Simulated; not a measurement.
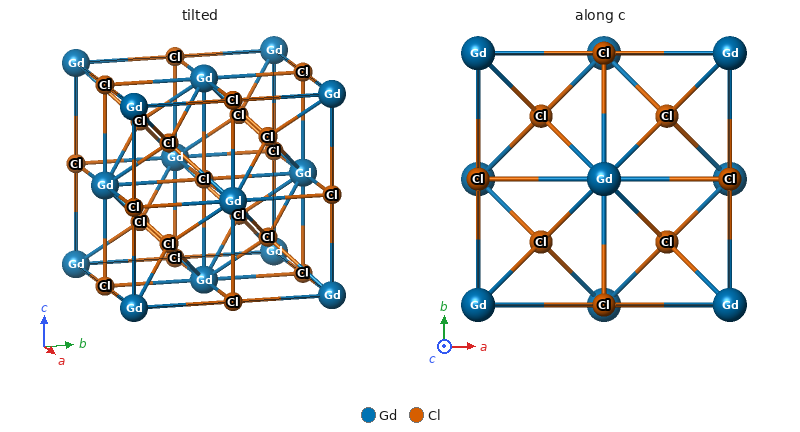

Drawn in the ball-and-stick manner and seen slightly off an axis and along the c axis. The lines enclose the conventional unit cell; boundary atoms appear with their images.

GdCl3, D0₃ (BiF₃ or Fe₃Al type), space group Fm-3m (No. 225), a = 6.985 Å, b = 6.985 Å, c = 6.985 Å, α = 90.00°, β = 90.00°, γ = 90.00°. Origin of the cell: a structure type filled with these elements by a generator (whether the compound takes this form wasn't checked). Earlier steps of the study, as a rule a relaxation of our own, may have changed the cell and positions, so they can lie some per cent off the listed ones. A calculation with the program used it as input.

This one geometry was computed with an electronic-structure code (DFT, plane waves, PAW) at five levels of theory: PBE with spin-orbit coupling, PBE, LDA, PBEsol and r2SCAN.

### Which level gives the highest pressure at this volume, and what does that say about its equilibrium volume?

Highest: PBE with spin-orbit coupling (-0.1 GPa) and PBE (0.0 GPa), which points to the largest equilibrium volume. Lowest, with the smallest volume: LDA (-6.2 GPa). Levels within 0.5 GPa of each other can't be told apart.

### How does the band gap change with the level of theory?

PBE with spin-orbit coupling: a gap of 0.52 eV on the k-mesh; LDA: a gap of 0.67 eV on the k-mesh; PBE: a gap of 0.74 eV, indirect; PBEsol: a gap of 0.75 eV on the k-mesh; r2SCAN: a gap of 1.61 eV on the k-mesh.

### Collect the results in a table.

| level | cutoff (eV) | k-mesh of the run's cell | gap (eV) | pressure (GPa) | absolute moment (μB/atom) |
| --- | --- | --- | --- | --- | --- |
| PBE with spin-orbit coupling | 420 | 10×10×10 | 0.52 | -0.1 | 1.74 |
| PBE | 420 | 10×10×10 | 0.74 | 0.0 | 1.75 |
| LDA | 420 | 10×10×10 | 0.67 | -6.2 | 1.75 |
| PBEsol | 420 | 10×10×10 | 0.75 | -3.8 | 1.75 |
| r2SCAN | 500 | 10×10×10 | 1.61 | -1.1 | 1.78 |

Gaps are taken on the k-mesh, the band path or extra points of each run.

Timing: 5 timed runs behind this (inputs of 4 atoms) needed 12 s to 4.2 min of wall time each (median 27 s), on 2 threads of Arm Neoverse V2. For example: LDA single point, 12 s; PBEsol single point, 13 s; r2SCAN single point, 27 s; PBE single point with spin-orbit coupling, 4.2 min. Launch command: `dft run input.yaml --threads 2 --pin off --max-ram 2662MiB --backend cpu --events-out ev --progress --plain --runs-dir out`. The times give a sense of scale, and aren't a controlled comparison. The hosts were shared, so the times are rough. The program was a development build.
